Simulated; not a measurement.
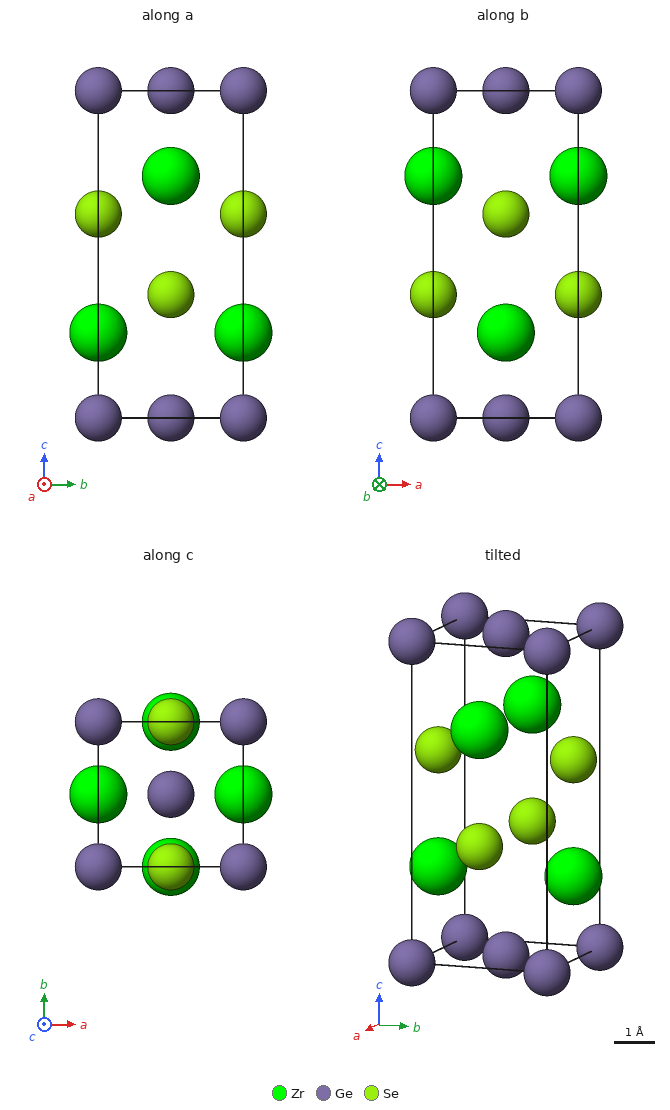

Crystal structure, spheres-only style, seen along the a axis, along the b axis, along the c axis and slightly off an axis. The edges of the conventional unit cell are marked.

Lattice parameters: a = 3.7162 Å, b = 3.7162 Å, c = 8.3844 Å, α = 90.000°, β = 90.000°, γ = 90.000°.

Write the structure as a CIF with its space group and independent sites, with free fractional coordinates to two decimals.

Answer.
```cif
data_structure
_symmetry_space_group_name_H-M 'P 4/n m m :1'
_symmetry_Int_Tables_number 129
_cell_length_a 3.7162
_cell_length_b 3.7162
_cell_length_c 8.3844
_cell_angle_alpha 90.000
_cell_angle_beta 90.000
_cell_angle_gamma 90.000
_cell_volume 115.79
loop_
_atom_site_label
_atom_site_type_symbol
_atom_site_symmetry_multiplicity
_atom_site_Wyckoff_symbol
_atom_site_fract_x
_atom_site_fract_y
_atom_site_fract_z
_atom_site_occupancy
Zr1 Zr 2 c 0.50 0.00 0.26 1
Ge1 Ge 2 a 0.00 0.00 0.00 1
Se1 Se 2 c 0.50 0.00 0.62 1
```

Starting structure: a structure type known for this compound. Earlier steps of the study may have refined or changed the cell and positions. The program was used for an electronic-structure calculation on it.

The r2SCAN single point behind this (6 atoms in its input) took 42 s of wall time on 4 threads of Arm Neoverse V2, with a peak memory of 1.2 GiB. Command: `dft run input.yaml --threads 4 --pin off --max-ram 7168MiB --backend cpu --events-out ev --progress --plain --runs-dir out`. The host was shared with other jobs. The program was a development build.
